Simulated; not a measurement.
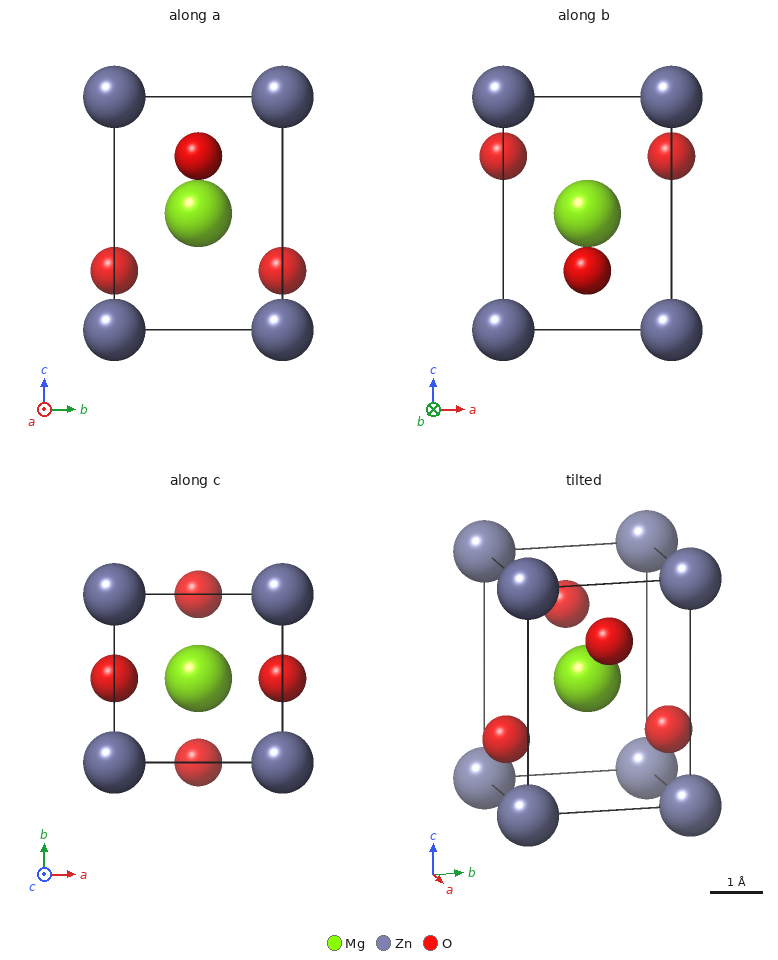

Figure: spheres-only view along the a axis, along the b axis, along the c axis and slightly off an axis. The wireframe shows the conventional unit cell.

Lattice parameters: a = 3.282 Å, b = 3.282 Å, c = 4.549 Å, α = 90.00°, β = 90.00°, γ = 90.00°.

Question: Express the structure as a table of Wyckoff sites, with free fractional coordinates to two decimals.

Answer: Space group P-4m2 (No. 115).
| atom | site | x | y | z |
| --- | --- | --- | --- | --- |
| Mg | 1c | 0.50 | 0.50 | 0.50 |
| Zn | 1a | 0.00 | 0.00 | 0.00 |
| O | 2g | 0.50 | 0.00 | 0.25 |

It goes back to a structure type filled with these elements by a generator (whether the compound takes this form wasn't checked). The picture shows the end point of a geometry optimisation with DFT PBE, scalar-relativistic, plane waves, PAW.

The PBE cell relaxation behind this (4 atoms in its input) took 29 s on one thread of Intel Xeon at 2.7 GHz, with a peak memory of 0.4 GiB. The host was shared, so the time is rough. The program was a development build.
